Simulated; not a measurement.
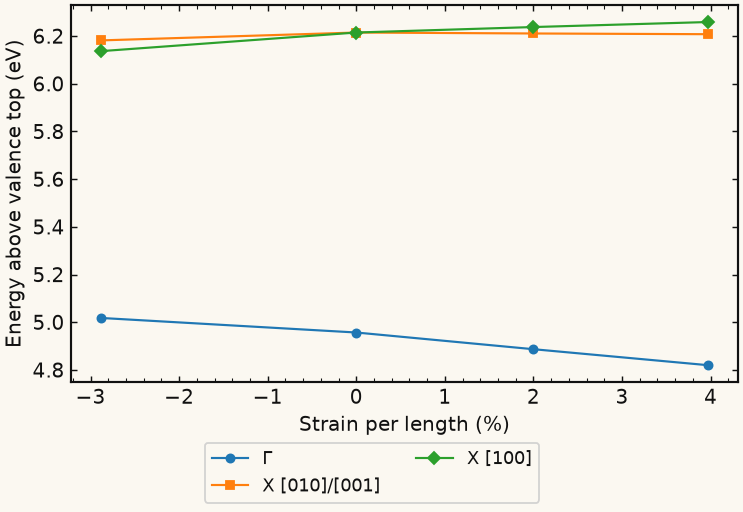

Lowest conduction level at each named k point, counted from the valence-band top at Γ.

System: rocksalt RbCl, space group Fm-3m (No. 225), 2 atoms in the primitive cell, relaxed with r2SCAN; unstrained, cubic a = 6.612 Å. The cell is strained along x with the other two lengths held; symmetry fixes the atoms. Points keep the names of the unstrained cell; those that the strain makes unlike carry their directions on the cubic axes x, y, z. Method: PBE, built-in PAW set, no spin polarisation, no spin-orbit coupling, 6×6×6 k mesh, 420 eV cutoff, Fermi-Dirac smearing of 0.02 eV.

How does the strain split the X points of the conduction band?

Unstrained, the X points are equivalent. At +3.97 % the lowest conduction level is 6.21 eV at X [010]/[001] and 6.26 eV at X [100] above the valence top, a splitting of 0.05 eV, or 13 meV for each 1 % of strain on average.

Which of these conduction levels is lowest, and does that change?

The lowest is the one at Γ, over the whole range, so among these points the gap stays direct.

The values:
| strain | Γ (eV) | X [010]/[001] (eV) | X [100] (eV) |
| --- | --- | --- | --- |
| −2.88 % | 5.02 | 6.18 | 6.14 |
| 0 % | 4.96 | 6.21 | 6.21 |
| +2 % | 4.89 | 6.21 | 6.24 |
| +3.97 % | 4.82 | 6.21 | 6.26 |

The strain splits the threefold valence top at Γ, and levels count from its highest part. LDA, GGA and most meta-GGA functionals understate gaps.

Cost: 4 timed runs behind this (PBE single point; inputs of 2 atoms) took 0.62 to 0.85 s of wall time each, on 2 to 4 threads of AMD EPYC 7R13 (Zen 3) or Arm Neoverse V1 (where recorded). Launch command of the longest: `dft run input.yaml --threads 2 --pin off --max-ram 2211MiB --backend cpu --events-out ev --progress --plain --runs-dir out`. Some hosts were shared, and the program was a development build.
